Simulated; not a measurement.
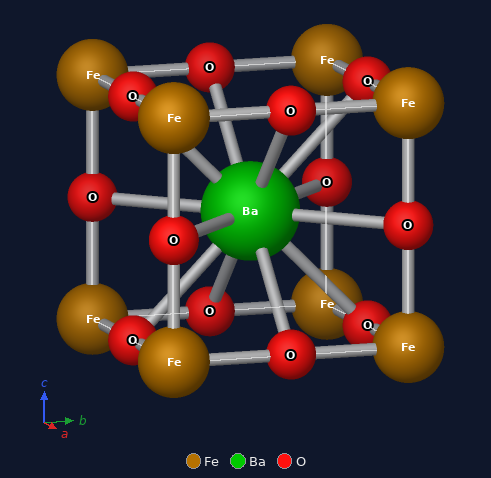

View slightly off an axis, drawn as a ball-and-stick model. The parallelepiped is the simulation cell.

```xyz
5
Lattice="3.8842 0.0000 0.0000 0.0000 3.8842 0.0000 0.0000 0.0000 3.8842" Properties=species:S:1:pos:R:3 pbc="T T T"
Fe    0.0000    0.0000    0.0000
Ba    1.9421    1.9421    1.9421
O     1.9421    0.0000    0.0000
O     0.0000    1.9421    0.0000
O     0.0000    0.0000    1.9421
```

Run with DFT, PAW plane waves, PBE, spin-orbit and these settings: wavefunction cutoff 420 eV, the zone sampled with 6×6×6 points, cold smearing of 0.026 eV, spinor wavefunctions. The state is ferromagnetic.

Question: List the Bader charges.

Answer: Ba +1.54 e; Fe +1.71 e; O -1.08 e.

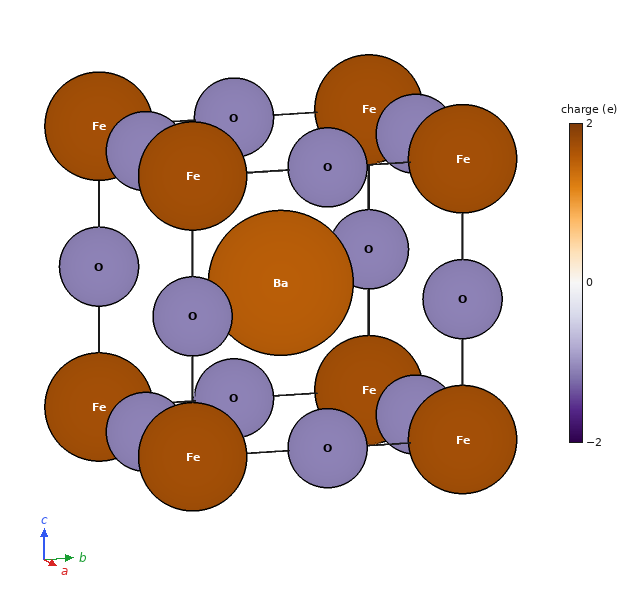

The atoms coloured by those charges.

Note that this is a generated cell, made by putting these elements into a known structure type (the compound may or may not exist in this form), and that it hasn't been relaxed. A calculation with the program used it as input.

At this level of theory the cell isn't at rest (compressed, at 8 GPa), so its distances can differ from those at equilibrium, the more so the softer the solid, and its magnetic state may change on relaxation.

Run time: the run behind this (5 atoms in its input) took 92 s of wall time on 2 threads (processor not recorded). The program was a development build.
